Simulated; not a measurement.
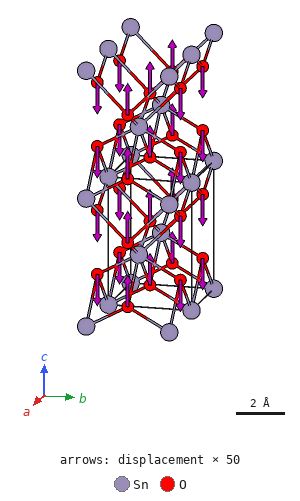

A relaxation of a crystal of SnO₂ (built on the tetragonal host type). The starting structure is drawn; purple arrows show the displacements (the part carried along by the change of the cell is left out), 50 times their true length.

Style: ball-and-stick. Shown: the cell of the calculation, repeated 2 × 1 × 2 with one cell outlined, slightly off an axis.

All numbers below come from an electronic-structure code, DFT, PBEsol, plane waves, PAW. Set-up: plane-wave cutoff 420 eV; k-point mesh 6 × 6 × 4; occupations fermi dirac; smearing width 0.02 eV; no spin polarisation; cell and atoms relaxed; force threshold 0.005 eV/Å.

Question: Atoms of which element are displaced furthest, and by how much?

Answer: Oxygen: up to 0.028 Å, against 0.000 Å for tin.

Question: What did the optimiser do to the structure, and how much energy did it gain?

Answer: The energy falls by 9.8 meV per atom in 5 accepted moves (8 points after the start). The largest force component goes from 0.048 to under 0.0001 eV/Å. The pressure goes from −6.28 to −0.01 GPa. The line search rejected the trial step at point 3 of the run, counted from 0. At 2 points the geometry stayed and the basis and grid were re-selected for the new cell (energy shift of 2.0 meV per atom at most each time). The largest moves relative to the cell, 0.028 Å, are those of O atoms. Sn stays in place. The volume changes by −4.2 %, with a = b 3.593 → 3.558 Å (−1.0 %), c 5.532 → 5.403 Å (−2.3 %). Near-neighbour distances that change, for instance: O–Sn 2.535 → 2.473 Å, O–Sn 2.045 → 2.033 Å. The space group stays P4_2/nmc (No. 137). The run took 10 s on 2 threads of AMD EPYC 7R13 Processor (Zen 3), with other jobs on the host, peak memory 0.59 GiB.
